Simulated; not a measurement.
## Electronic structure of ZrS$_{3}$ in real space

Input file:

```
crystal:
  lattice:
    - [3.4874077205, 0.0, 0.0]
    - [-1.7437038602, 3.0201836793, 0.0]
    - [0.0, 0.0, 9.106937178]
  atoms:
    - { symbol: Zr, position: [0.0, 0.0, 0.0] }
    - { symbol: S, position: [0.0, 0.0, 0.2612733817] }
    - { symbol: S, position: [0.0, 0.0, 0.7387266183] }
    - { symbol: S, position: [0.0, 0.0, 0.5] }
basis:
  ecutwfc: 420
kpoints:
  mp_grid: { grid: [18, 18, 6] }
  band_path:
    path:
      - [[0.0, 0.0, 0.0], [0.5, 0.0, 0.0], [0.33333333, 0.33333333, 0.0], [0.0, 0.0, 0.0], [0.0, 0.0, 0.5], [0.5, 0.0, 0.5], [0.33333333, 0.33333333, 0.5], [0.0, 0.0, 0.5]]
      - [[0.5, 0.0, 0.5], [0.5, 0.0, 0.0]]
      - [[0.33333333, 0.33333333, 0.5], [0.33333333, 0.33333333, 0.0]]
    npoints: 14
hamiltonian:
  xc: pbe
scf:
  occupations: { method: gaussian, width: 0.1 }
  n_extra_bands: 10
output:
  forces: true
  stress: true
  eigenvalues: true
  populations: true
  dos: { projected: true, de: 0.02, nscf_kmesh: { grid: [22, 22, 8] } }
  bader: true
  write_density: true
  write_potential: true
  elf: true
  volumetric_format: npy
```

Run with:

```sh
dft run input.yaml --threads 1 --pin off --max-ram 2560MiB --backend cpu --events-out ev --progress --plain --runs-dir out
```

Below, planes, directions and counts refer to the conventional cell (a = 3.49 Å, b = 3.49 Å, c = 9.11 Å, α = 90.00°, β = 90.00°, γ = 120.00°).

Space group P6/mmm; a structure generated by program, which may or may not match a known phase.

Computed with an electronic-structure code, DFT PBE, scalar-relativistic, plane waves, PAW.

In a PAW calculation such maps are meaningful between the atoms, not at the nuclei.

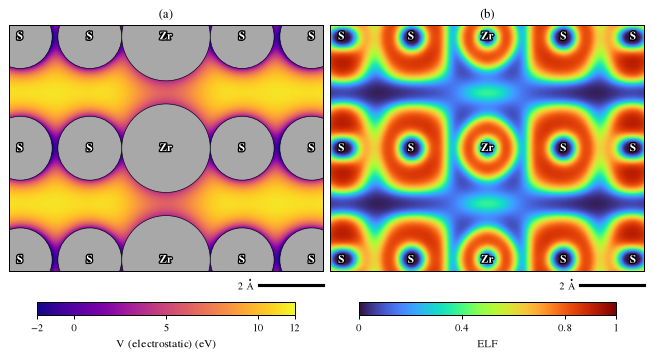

Figure 1. (a) electrostatic potential energy of an electron; (b) ELF on the (11̄0) plane of the conventional cell. Grey discs cover the atomic cores in the potential map.

Read the bonding off the picture.

Atoms in the plane: Zr and S. S–S (2.17 Å): the ELF peaks at about 0.80 between the atoms. Zr–S (2.38 Å): the ELF peaks at about 0.85 in the valence shell of S, 0.7 Å from its nucleus, and is about 0.35 at the midpoint. The ELF also peaks beside S, away from the bonds: lone-pair regions. The features right at Zr lie inside the PAW spheres, where the map follows smoothed inner orbitals and isn't to be read closely. Outside the cores the potential energy rises away from the atoms and is highest about 2.0 Å from the nearest atoms; its zero is arbitrary.

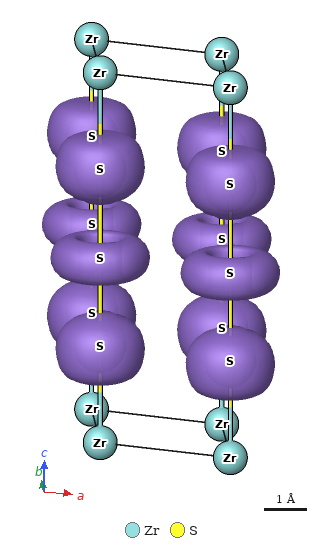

Figure 2. Isosurface of the ELF at 0.8 (purple), seen at an oblique angle. Core shells and regions of very low density are left out. Sticks mark near contacts.

Describe the localisation domains.

The surface consists of three regions wrapped around S (the valence shell of each), counted in one cell of 4 atoms. Any copies at cell faces, edges or corners count once.

Does the calculation give a band gap?

It has no gap at the Fermi level in this calculation.

How much charge does the calculation move between the atoms?

Electrons move from Zr towards S. Bader charges: Zr +0.95 and S −0.55 to +0.15 e.
